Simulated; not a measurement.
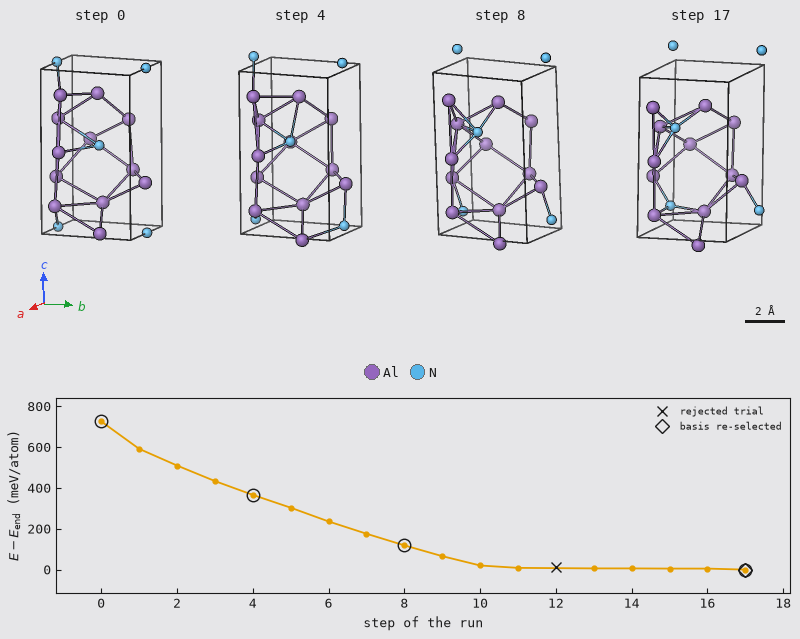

Frames of a relaxation of crystalline Al$_{5}$N (a generated structure, set up in P1) (coarse preliminary run), marked on the history of the run. A ball-and-stick model of the cell of the calculation, seen slightly off an axis.

All numbers below come from an electronic-structure code, DFT PBE, scalar-relativistic, plane waves, PAW.

Input
```yaml
crystal:
  lattice:
    - [-0.0247076839, -0.0245813685, -4.1553554675]
    - [2.4830370252, -4.3558891247, -0.0106138218]
    - [-7.5192252921, -4.3963695865, -0.0693189227]
  atoms:
    - { symbol: Al, position: [-0.0397161956, 0.2068374442, 0.8472016612] }
    - { symbol: Al, position: [0.0165957718, 0.6828883011, 0.3333111421] }
    - { symbol: Al, position: [0.9837706509, 0.6488580982, 1.0250082278] }
    - { symbol: Al, position: [0.0092302204, 0.2001489388, 0.5026637195] }
    - { symbol: Al, position: [1.014886489, 0.6397206585, 0.6366004491] }
    - { symbol: Al, position: [0.9544481198, 0.1346421138, 0.1691179562] }
    - { symbol: Al, position: [0.4978826019, 0.4606604859, 0.8291676112] }
    - { symbol: Al, position: [0.5224168313, 0.9991747307, 0.3084380927] }
    - { symbol: Al, position: [0.4890564954, 1.0122305581, 0.6592875013] }
    - { symbol: Al, position: [0.5211568618, 0.5202959031, 0.1700638898] }
    - { symbol: "N", position: [0.5440040735, 0.491858336, 0.5175560556] }
    - { symbol: "N", position: [0.4862680797, 1.0026844316, 0.0015836935] }
basis:
  ecutwfc: 420
kpoints:
  mp_grid: { grid: [6, 4, 4] }
hamiltonian:
  xc: pbe
scf:
  occupations: { method: gaussian, width: 0.2 }
  lower_state_search: "off"
output:
  forces: true
  stress: true
  eigenvalues: true
relax:
  adjacent_minimum: "off"
  f_tol: 0.025
  max_steps: 60
  cell: { stress_tol: 0.25 }
```

Launched with:
```bash
dft run input.yaml --threads 1 --pin off --max-ram 2560MiB --backend cpu --events-out ev --progress --plain --runs-dir out
```

Q: Describe the path.

A: The run was cut off at its time limit before the relaxation converged, so the last structure is only a point on the way. The largest move relative to the cell is that of N11, 1.82 Å along [3 −2 2]. By element the largest moves are N 1.82 Å, Al 0.53 Å. The drawn cell changes as follows: a 4.156 → 4.690 Å (+12.9 %), b 5.014 → 4.994 Å (−0.4 %), c 8.710 → 8.437 Å (−3.1 %), α 89.4° → 87.6°, β 89.1° → 91.2°, γ 89.8° → 90.1°; the volume changes by +8.8 %. Some distances before and after: Al1–N11 3.651 → 1.957 Å, Al1–N12 2.576 → 3.775 Å, Al10–N12 3.001 → 1.818 Å, Al1–Al7 2.307 → 3.220 Å. New near contacts form: Al10–N12 (3.00 → 1.82 Å), Al8–N12 (2.68 → 1.83 Å). Near contacts open: Al1–Al7 (2.31 → 3.22 Å). Bond angles that change, for instance: Al4–N11–Al5 63.2° → 87.1°, Al2–Al8–Al4 137.8° → 157.1°, Al6–Al1–Al9 121.1° → 139.2°. The space group stays P1 (No. 1). Over 15 accepted moves (17 points after the start) the energy falls by 726 meV per atom. The largest force component goes from 2.6 to 0.034 eV/Å. The pressure goes from 3.43 to 0.34 GPa. The line search rejected the trial step at point 12 of the run, counted from 0. The SCF was repeated once at an unchanged geometry on a basis and grid sized afresh for the cell, which shifted the energy by 5.0 meV per atom at most. The run took 9.6 min on 1 thread of Intel(R) Xeon(R) Processor @ 2.70GHz, with other jobs on the host, peak memory 0.57 GiB. Energy changes below include the shifts from bases selected anew. From step 0 to 4: N11 moves most (0.69 Å), volume +0.1 %, energy −360 meV per atom. From step 4 to 8: N11 moves most (0.75 Å), volume +5.5 %, energy −247 meV per atom. From step 8 to 17: N12 moves most (0.54 Å), volume +3.0 %, energy −119 meV per atom.
